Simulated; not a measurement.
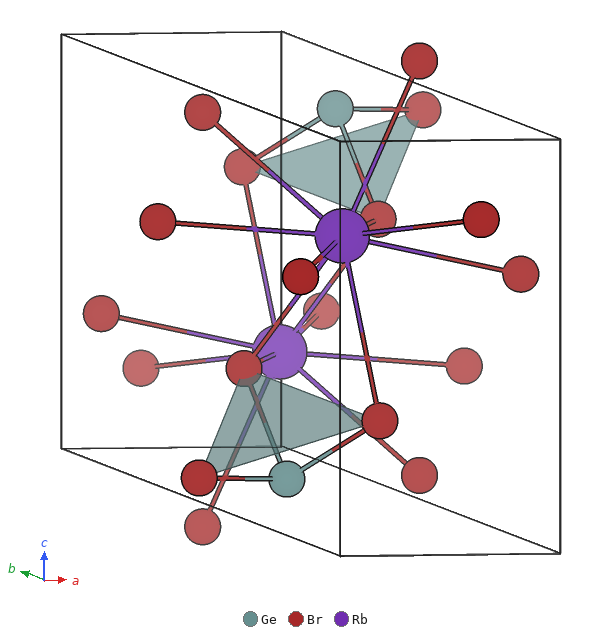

We look at a polyhedral model of the crystal from a general direction. The wireframe shows the conventional unit cell. Some neighbours outside the box are added.

RbGeBr3, space group P2_1/m (No. 11), a = 6.03 Å, b = 7.21 Å, c = 8.30 Å, α = 90.00°, β = 106.34°, γ = 90.00°.

The calculation used DFT, PAW plane waves, r2SCAN, with plane waves up to 500 eV, k-points about 0.22 Å⁻¹ apart, Fermi-Dirac smearing of 0.049 eV, no spin polarisation.

Question: Is it conducting or gapped at this level?

Answer: An insulator at this level, with a gap of 3.78 eV on the k-mesh (the true edges may lie between mesh points, so the gap can be somewhat smaller).

Question: Give the pressure and its sign.

Answer: The computed pressure is 2.1 GPa (compressed: it would expand).

The geometry is that of a generated cell, made by putting these elements into a known structure type (the compound may or may not exist in this form), without relaxation. It went into a calculation with the program.

At this level of theory the cell isn't at rest (force components up to 1.0 eV/Å), so its distances can differ from those at equilibrium, the more so the softer the solid.

The run behind this (10 atoms in its input) took 3.5 min of wall time on one thread (processor not recorded). The program was a development build.
